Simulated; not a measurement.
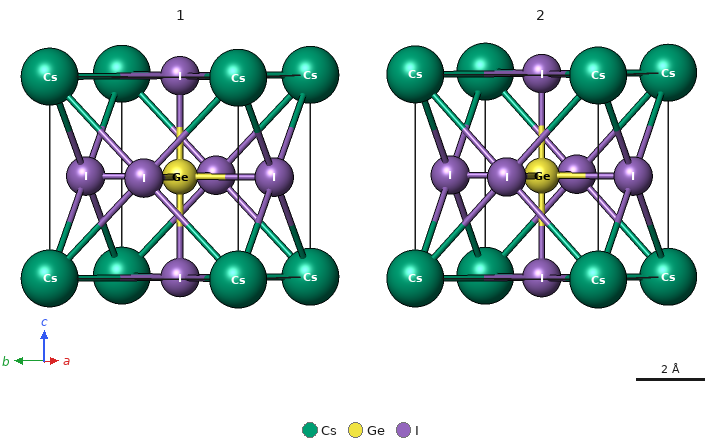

Two geometries of solid CsGeI3 (built on the cubic perovskite type) at its r2SCAN-relaxed geometry: one is the relaxed structure, the other was perturbed away from it. The picture is a ball-and-stick view of the cell of the calculation, seen from a free direction.

Theory: DFT, r2SCAN, plane waves, PAW. Set-up: plane-wave cutoff 500 eV; k-point mesh 4 × 4 × 4; occupations fixed; no spin polarisation.

> Which one is perturbed?

Structure 2 is the perturbed one. The cell is strained by +1.1 % along c and −3.0 % across it (volume −4.9 %). The atoms and the free axis were relaxed with r2SCAN under that strain, and this is a single point on that geometry. Among the bonded contacts that change: Cs–I 4.215 → 4.089 to 4.176 Å, Ge–I 2.981 → 2.891 to 3.014 Å. The space group (tolerance 0.01 Å) goes from Pm-3m (No. 221) to P4/mmm (No. 123). It costs 13.8 meV per atom. Pressure: 0.0 GPa before, 1.3 GPa after. The principal stresses (compression positive) are 0.0 GPa along c and 1.9 GPa across it. All forces vanish by symmetry. The band gap: 0.63 eV before, 0.20 eV after.

Of two timed runs behind this (r2SCAN single point; inputs of 5 atoms), the shorter took 3 s of wall time and the longer 3.9 s, on 4 threads of Intel Xeon 6975P-C (Granite Rapids). Launch command: `dft run input.yaml --threads 4 --pin off --max-ram 4608MiB --backend cpu --events-out ev --progress --plain --runs-dir out`. The hosts were shared, and the program was a development build.
